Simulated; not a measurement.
Ge (P4_32_12, No. 96): the input geometry of a calculation.

```
Ge
1.0
     6.03787    0.00000    0.00000
     0.00000    6.03787    0.00000
     0.00000    0.00000    7.22077
Ge
12
Direct
  0.08743 0.08743 0.00000
  0.41257 0.58743 0.75000
  0.91257 0.91257 0.50000
  0.58743 0.41257 0.25000
  0.17044 0.37162 0.25298
  0.12838 0.67044 0.00298
  0.82956 0.62838 0.75298
  0.87162 0.32956 0.50298
  0.67044 0.12838 0.99702
  0.62838 0.82956 0.24702
  0.32956 0.87162 0.49702
  0.37162 0.17044 0.74702
```

Q: What will a HAADF-like image along [111] show? The image is simulated as a sum over atoms of Z^1.7, blurred by a 0.61 Å probe (no channelling). The probe carries 15 % of its weight in a tail 2.5 times as wide.

A: The columns repeat on a centred rectangular net of 5.51 × 8.54 Å (plane group cm). All columns are alike (Ge). The shortest distance between visible columns is 0.94 Å in projection. Along the beam the structure repeats every 11.18 Å (by the cell; the image doesn't show it).

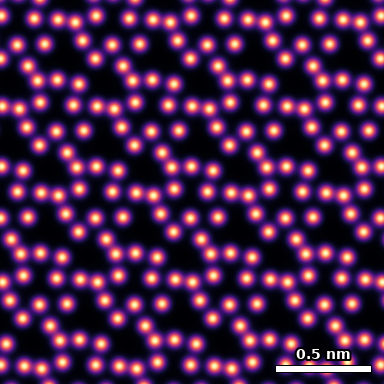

The simulated image.

The calculation behind this (12 atoms in its input) needed 12 s on 4 threads of Arm Neoverse V1, with a peak memory of 0.88 GiB. The command was `dft run input.yaml --threads 4 --pin off --max-ram 8192MiB --backend cpu --events-out ev --progress --plain --runs-dir out`. The host was shared, so the time is rough. The program was a development build.
